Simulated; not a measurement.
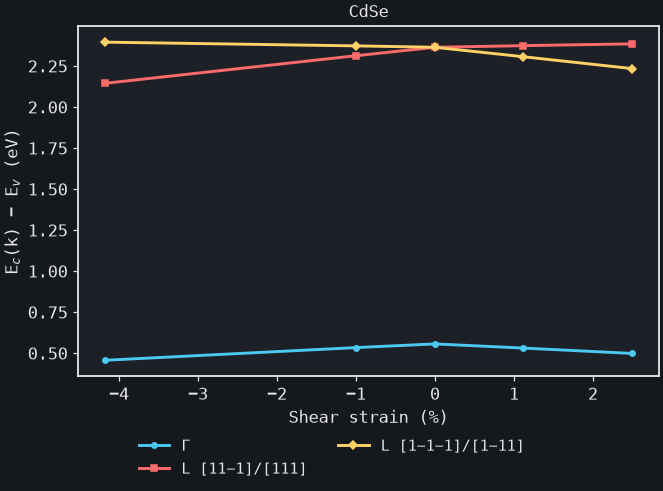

Lowest conduction level at each named k point, counted from the valence-band top at Γ.

System: zincblende CdSe, space group F-43m (No. 216), 2 atoms in the primitive cell, relaxed with r2SCAN; unstrained, cubic a = 6.136 Å. The cell is sheared in the xy plane (engineering strain), and the atoms are relaxed again with r2SCAN. Points keep the names of the unstrained cell; those that the strain makes unlike carry their directions on the cubic axes x, y, z. Level of theory: PBE, built-in PAW set, no spin polarisation, no spin-orbit coupling, 8×8×8 k mesh, 420 eV cutoff.

How does the strain split the L points of the conduction band?

Answer. Unstrained, the L points are equivalent. At −4.18 % the lowest conduction level is 2.14 eV at L [11−1]/[111] and 2.40 eV at L [1−1−1]/[1−11] above the valence top, a splitting of 0.25 eV, or 60 meV for each 1 % of strain on average.

Which of these conduction levels is lowest, and does that change?

Answer. The lowest is the one at Γ, over the whole range, so among these points the gap stays direct.

The values:
| strain | Γ (eV) | L [11−1]/[111] (eV) | L [1−1−1]/[1−11] (eV) |
| --- | --- | --- | --- |
| −4.18 % | 0.46 | 2.14 | 2.40 |
| −1 % | 0.53 | 2.31 | 2.37 |
| 0 % | 0.56 | 2.36 | 2.36 |
| +1.11 % | 0.53 | 2.37 | 2.31 |
| +2.5 % | 0.50 | 2.38 | 2.23 |

The strain splits the threefold valence top at Γ, and levels count from its highest part. Spin-orbit coupling is left out, which matters for Se. LDA, GGA and most meta-GGA functionals understate gaps. The usual form of CdSe is wurtzite, though both occur.

Run times: 5 timed runs behind this (PBE single point; inputs of 2 atoms) took 1.4 to 9.7 s of wall time each (median 3.3 s), on 2 to 4 threads of Intel Xeon at 2.7 GHz (where recorded). Launch command of the longest: `dft run input.yaml --threads 2 --pin off --max-ram 2211MiB --backend cpu --events-out ev --progress --plain --runs-dir out`. Some hosts were shared with other jobs. The program was a development build.
